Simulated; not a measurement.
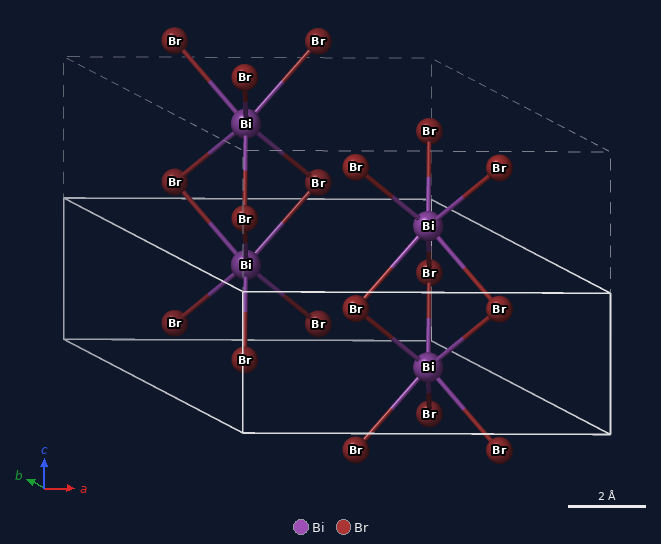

Crystal structure, ball-and-stick style, seen from a general direction. One conventional unit cell is drawn solid; the view covers 1×1×2 cells. A few atoms beyond the faces are included.

BiBr$_{3}$, space group P6_3/mmc (No. 194), a = 9.59 Å, b = 9.59 Å, c = 3.85 Å, α = 90.00°, β = 90.00°, γ = 120.00°.

Setup: DFT, r2SCAN+rVV10, plane waves, PAW; a 500 eV plane-wave basis, 6×6×8 k-mesh, Fermi-Dirac smearing of 0.03 eV, no spin polarisation.

What is the electronic character?

An insulator at this level, with a gap of 3.01 eV, indirect; the smallest direct gap is 3.06 eV.

Which way would the volume go on relaxing?

The computed pressure is 0.0 GPa, close to zero.

Provenance: a structure type filled with these elements by a generator (whether the compound takes this form wasn't checked). Earlier steps of the study, as a rule a relaxation of our own, may have changed the cell and positions, so they can lie some per cent off the listed ones. It went into a calculation with the program.

Timing: the r2SCAN+rVV10 single point behind this (8 atoms in its input) took 28 s of wall time on 4 threads of Arm Neoverse V1, with a peak memory of 1.8 GiB. The host was shared, so the time is rough. The program was a development build.
